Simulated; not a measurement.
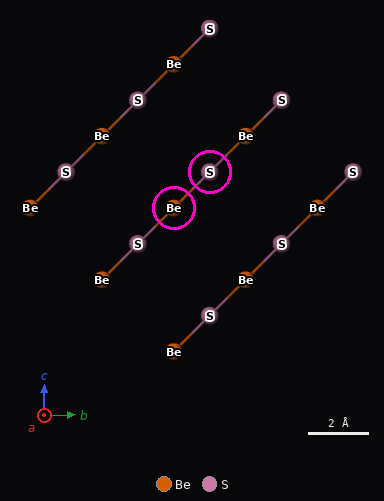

Perfect BeS. A ball-and-stick model of the atoms within 6.0 Å of one point, in a slice 3.4 Å thick across the line of sight, seen along the a axis.

All numbers below come from DFT, PBEsol, PAW, plane waves. (plane-wave cutoff 420 eV; k-point mesh 1 × 1 × 1; mesh shifted by (0.25, 0.25, 0.25); collinear spin) Fermi-Dirac smearing of 0.01 eV. The axes drawn are those of the host's conventional cell.

A beryllium atom is replaced by niobium and a sulfur atom is taken out (a vacancy), the two sites 2.1 Å apart at the ringed places, in charge state 0. The supercell has 64 sites, and the atoms are relaxed at the host's cell.

**How do the neighbours respond?**

In the host the Be atom has 4 S at 2.09 Å; the Nb atom ends with 3 S at 2.39 to 2.55 Å, 2 Be at 2.66 to 2.70 Å. Around the empty S site the host had 4 Be at 2.09 Å; after relaxation the nearest atoms are 1 Nb at 1.43 Å. Of the host's atoms, a sulfur atom moves furthest from its site, by 0.30 Å. The Nb atom itself moves about 0.85 Å from where it was put, the exact value depending on how a shift of the host is counted. The cell's net moment is 1.00 μB.

The relaxed defect, seen from the same direction:

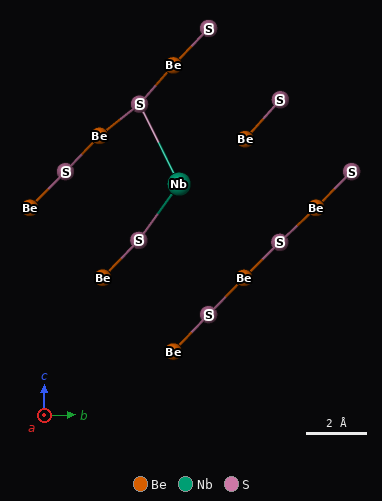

Time and hardware: the run behind this (63 atoms in its input, 3 SCF iterations) needed 31 s of wall time on one NVIDIA GB300 GPU, with 8 threads of Arm Neoverse V2. Command: `dft run in.yaml --threads 8 --pin off --max-ram 118750MiB --runs-dir r --events-out ev --progress --plain --backend cuda --devices 0,`. The machine was shared with other jobs. The program was a development build.
